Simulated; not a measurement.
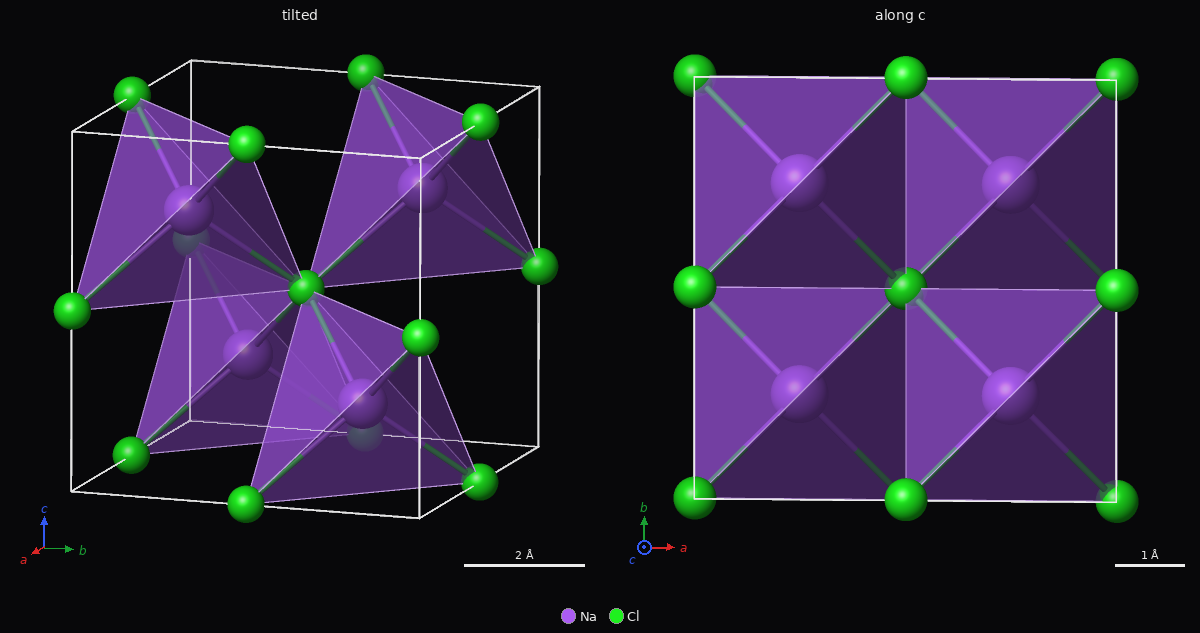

The structure above is drawn in polyhedral style and viewed slightly off an axis and along the c axis. Thin lines show the drawn cell (a repeat of the simulation cell), with boundary atoms drawn in all their periodic places.

NaCl, a = 6.149 Å, b = 6.149 Å, c = 6.149 Å, α = 90.47°, β = 90.47°, γ = 90.47°. Strictly the space group is R3m (No. 160, within 0.01 Å). It is a distorted form of a face-centred cubic structure, space group F-43m (No. 216) within 0.25 Å: zinc blende (sphalerite type). The model was built from a structure type filled with these elements by a generator (whether the compound takes this form wasn't checked). The cell was then strained or its atoms displaced on purpose. It was run through an electronic-structure code as a DFT input.

This one geometry was computed with an electronic-structure code (DFT, plane waves, PAW) at three levels of theory: HSE06, r2SCAN and PBE. It was relaxed with r2SCAN and then strained.

How does the band gap change with the level of theory?

Answer. PBE: a gap of 4.95 eV, direct; r2SCAN: a gap of 5.56 eV, direct; HSE06: a gap of 6.26 eV, direct.

Collect the results in a table.

Answer.
| level | cutoff (eV) | k-mesh of the run's cell | gap (eV) | pressure (GPa) |
| --- | --- | --- | --- | --- |
| HSE06 | 420 | 6×6×6 | 6.26 | 0.6 |
| r2SCAN | 500 | 8×8×8 | 5.56 | 0.3 |
| PBE | 420 | 8×8×8 | 4.95 | 1.0 |

Gaps are taken on the k-mesh, the band path or extra points of each run.

Wall time of the runs with 2 atoms in the input: PBE single point, 1.4 s; r2SCAN single point, 4 s; HSE06 single point, 34 s. They ran on 4 threads (processor not recorded). The times give a sense of scale, and aren't a controlled comparison. The program was a development build.
